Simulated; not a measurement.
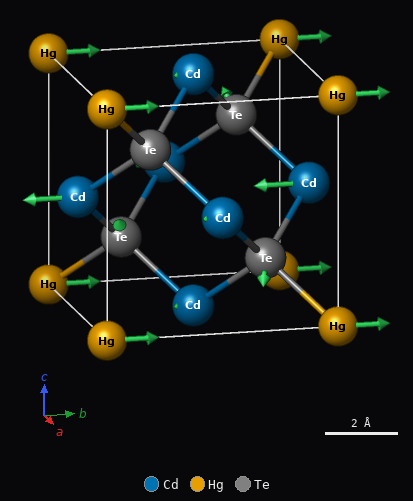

The lowest optical mode of crystalline Cd3HgTe4 (a generated structure), space group P-43m (No. 215), at the zone centre. The green arrows are the displacements of the atoms (eigenvector over the root of the mass), of arbitrary overall length and sign. The picture is a ball-and-stick view of the cell of the calculation, seen slightly off an axis.

Level of theory: DFT PBE, scalar-relativistic, plane waves, PAW. (plane-wave cutoff 420 eV; k-point mesh 6 × 6 × 6; occupations gaussian; smearing width 0.01 eV; no spin polarisation)

Frequencies are those without the non-analytic (LO–TO) term.

**Is the structure stable against all modes at this point?**

Yes: this softest mode has a real frequency, and so have all others here. That speaks for this wave vector alone: the rest of the zone isn't judged here. This is the T₂ mode (triply degenerate; one member of the set is drawn) at 26 cm⁻¹, the lowest optical level, infrared- and Raman-active by symmetry. It mainly bends the Cd–Te, Hg–Te bonds; the kinetic energy is shared as Hg 45 %, Cd 28 %, Te 27 %.

Time and hardware: the PBE phonon run behind this took 4.5 min of wall time on 4 threads of AMD EPYC 9R45 (Zen 5), with a peak memory of 5.7 GiB. The command was `dft run input.yaml --threads 4 --pin off --max-ram 8192MiB --backend cpu --events-out ev --progress --plain --runs-dir out`. The host was shared, so the time is rough. The program was a development build.
